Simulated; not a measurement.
```yaml
crystal:
  lattice:
    - [4.37464, 0.00000, 0.00000]
    - [-2.18732, 3.78855, 0.00000]
    - [0.00000, 0.00000, 2.56101]
  atoms:
    - { symbol: Ti, position: [0.00000, 0.00000, 0.00000] }
    - { symbol: Si, position: [0.33333, 0.66667, 0.50000] }
    - { symbol: Si, position: [0.66667, 0.33333, 0.50000] }
```

Space group P6/mmm; a generated structure, not necessarily the stable one; computed pressure about −7 GPa in this cell.

The calculation used an electronic-structure code, Kohn-Sham DFT of a periodic cell, LDA, built-in PAW.

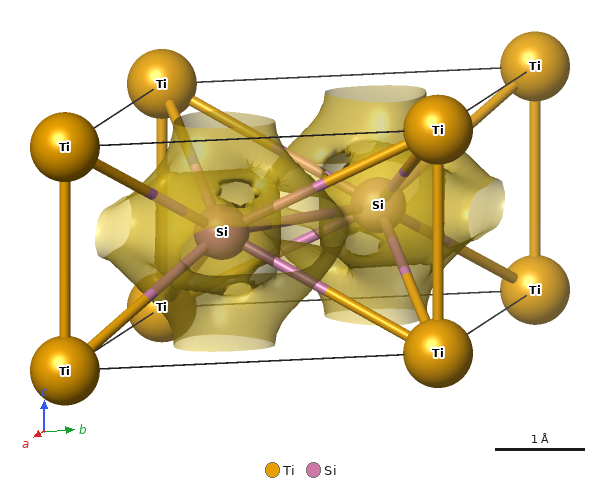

TiSi2. Isosurface of the electron localisation function at 0.6 (yellow), seen slightly off an axis. Core shells and regions of very low density are left out. Sticks mark near contacts.

In a PAW calculation such maps are meaningful between the atoms, not at the nuclei.

> What do the ELF domains correspond to?

The ELF exceeds this value in one network that runs through the whole crystal, counted in one cell of 3 atoms. Any copies at cell faces, edges or corners count once.

Values along some short contacts:
Si–Si (2.53 Å): the ELF peaks at about 0.70 between the atoms. Ti–Ti (2.56 Å): the ELF is about 0.30 at the midpoint: no shared electron pair shows on this line.

Cost: a run of the calculation behind this (3 atoms in its input) took 2.8 s of wall time on 2 threads of Arm Neoverse V2, with a peak memory of 0.35 GiB. Launch command: `dft run input.yaml --threads 2 --pin off --max-ram 5632MiB --backend cpu --events-out ev --progress --plain --runs-dir out`. The host was shared, so the time is rough. The program was a development build.
